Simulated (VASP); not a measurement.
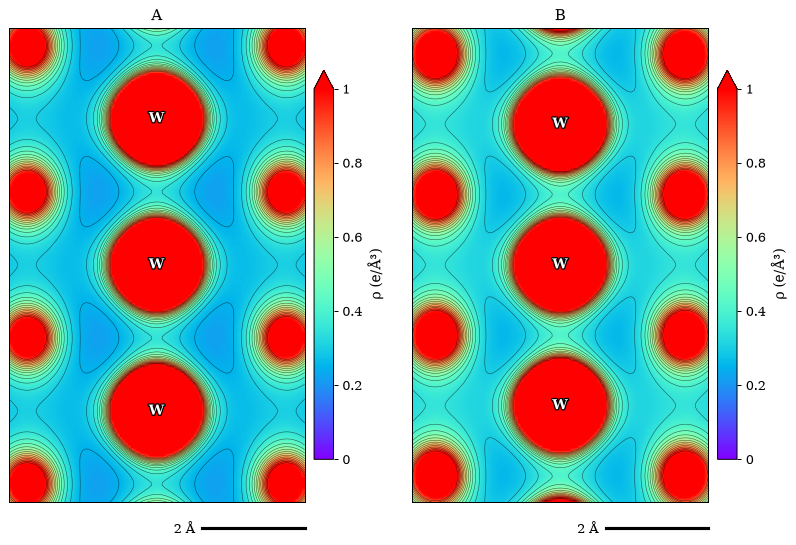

W. The valence charge density (pseudo) of two cells that differ in size, on the (11̄0) plane of each (indices in the axes of the calculation cell), at one length scale and on one colour scale: A has 18.0 Å³ an atom and B 16.1.

Theory: Kohn-Sham DFT of a periodic cell, PBEsol, VASP PAW PBE potentials, recommended (VASP).

Question: What changes from the larger cell to the smaller?

Answer: From the larger cell to the smaller, the shortest W–W contact goes from 2.86 to 2.75 Å, and the density at its midpoint from 0.35 to 0.41 e/Å³; the pressure goes from −27 to 0.6 GPa.

Cost: of two timed runs behind this (PBEsol single point), the shorter needed 55 s of wall time and the longer 2.3 min, on one MPI rank of Intel Xeon Platinum 8375C (Ice Lake). Shared hosts.
